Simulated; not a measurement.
# Na3P: the cost of one run

Method: DFT PBE, scalar-relativistic, plane waves, PAW, unless a step names another level.

11 further runs of the same task are left out: 11 set aside as unsound or not needed.

### 1 What the formula suggests

Pauling electronegativities: Na 0.93, P 2.19 (spread 1.26). The formula balances with common oxidation states: Na +1, P -3. Tabulated atomic sizes suggest about 19 Å³/atom. 38 candidates were drawn, by swapping species into database cells of other compounds, at random by space group and Wyckoff sites, or by hand, as the table says:

```
name               made from  space group no.            Wyckoff sites  atoms (primitive cell)  V (Å³/atom)
 c01  database cell of Tm3Mg              123          Na 2h, 1b; P 1a                       4         26.2
 c03   database cell of K3Sb              225          Na 4b, 8c; P 4a                       4         22.5
 c04  database cell of PmAs3              139          Na 4d, 2b; P 2a                       4         22.9
 c05  database cell of Zr3Ag              123          Na 1c, 2e; P 1a                       4         23.8
 c06                  random              157              Na 6d; P 2b                       8         22.8
 c07  database cell of ZnCu3              187          Na 1f, 2h; P 1e                       4         18.3
 c08                  random              160              Na 9b; P 3a                       4         22.8
 c09                  random              194      Na 2b, 2a, 2c; P 2d                       8         20.4
 c10                  random              229              Na 6b; P 2a                       4         22.4
 c11                  random              225          Na 4a, 8c; P 4b                       4         22.8
 c12                  random              223              Na 6c; P 2a                       8         21.3
 c13                  random               99          Na 2c, 1b; P 1b                       4         24.0
 c14                  random              129          Na 4f, 2c; P 2b                       8         24.2
 c15  database cell of TiCl3              193              Na 6g; P 2b                       8         20.1
 c16  database cell of MnZn3              221              Na 3c; P 1a                       4         19.8
 c17                  random               14          Na 2a, 4e; P 2b                       8         20.0
 c18                  random               71          Na 8n, 4i; P 4e                       8         21.9
 c19  database cell of In3Co               65      Na 4e, 4j, 4h; P 4i                       8         20.1
 c20                  random                2      Na 1g, 1f, 1a; P 1c                       4         23.9
 c21                  random              148             Na 18f; P 6c                       8         22.4
 c22  database cell of Pm3Au              194              Na 6h; P 2d                       8         27.2
 c23  database cell of MoPd3              166          Na 6c, 3b; P 3a                       4         19.6
 c24                  random              191      Na 3g, 2c, 1a; P 2d                       8         24.2
 c25  database cell of Mg3Cd              194              Na 6h; P 2c                       8         23.8
 c26                  random               12      Na 2a, 2d, 2c; P 2b                       4         23.1
 c27                  random              115  Na 2g, 2e, 2g; P 1b, 1d                       8         19.5
 c28                  random              187          Na 2i, 1c; P 1f                       4         23.2
 c29                  random               14          Na 4e, 2c; P 2d                       8         24.5
 c30                  random              129      Na 2a, 2c, 2c; P 2b                       8         20.5
 c31                  random              183              Na 3c; P 1a                       4         19.8
 c32                  random               71          Na 4j, 2a; P 2b                       4         23.5
 c33                  random              191          Na 2e, 1a; P 1b                       4         22.0
 c34                  random               65          Na 4i, 2b; P 2c                       4         21.0
 c35                  random              134          Na 4f, 2a; P 2b                       8         20.3
 c36                  random              191              Na 3f; P 1a                       4         23.9
 c37                  random              191              Na 3g; P 1b                       4         21.3
 c38                  random              166              Na 9e; P 3a                       4         25.2
 c39                  random              156      Na 1b, 1c, 1a; P 1a                       4         23.7
```

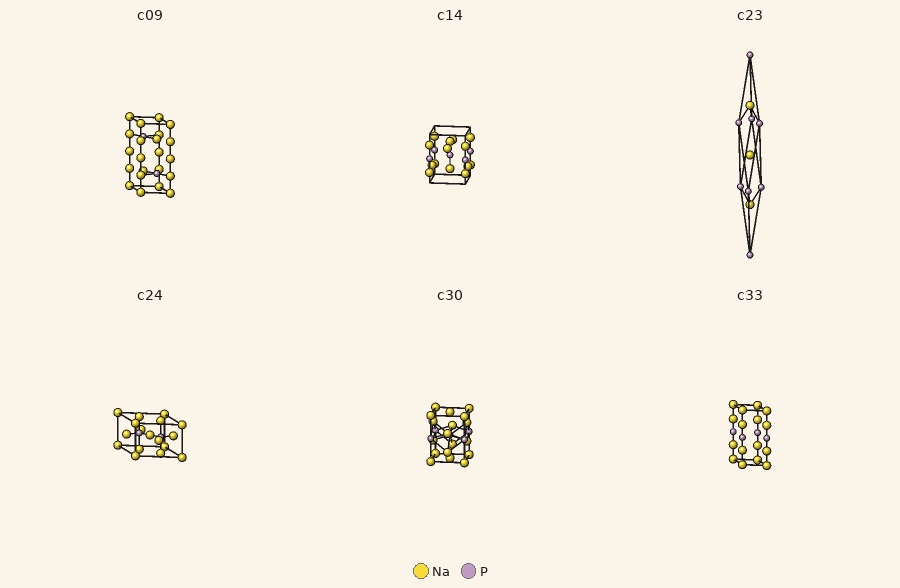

Some of the candidates, one cell each (sodium yellow, phosphorus pink).

### 2 Screening run of c11

File input.yaml:

```yaml
crystal:
  lattice:
    - [0.0, 3.57083526, 3.57083526]
    - [3.57083526, 0.0, 3.57083526]
    - [3.57083526, 3.57083526, 0.0]
  atoms:
    - { symbol: Na, position: [0.0, 0.0, 0.0] }
    - { symbol: Na, position: [0.25, 0.25, 0.25] }
    - { symbol: Na, position: [0.75, 0.75, 0.75] }
    - { symbol: P, position: [0.5, 0.5, 0.5] }
basis:
  ecutwfc: 420
kpoints:
  mp_grid: { grid: [5, 5, 5] }
hamiltonian:
  xc: pbe
scf:
  occupations: { method: gaussian, width: 0.2 }
  lower_state_search: "off"
output:
  forces: true
  stress: true
  eigenvalues: true
relax:
  adjacent_minimum: "off"
  f_tol: 0.08
  max_steps: 16
  cell: { stress_tol: 0.8 }
```

Run with:

```
dft run input.yaml --threads 1 --pin off --max-ram 2560MiB --backend cpu --events-out ev --progress --plain --runs-dir out
```

**Question.** How long does this run take on 1 thread of Arm Neoverse V2, shared host, and how much memory does it need?

About 2.8 s, with a peak of 0.31 GiB.
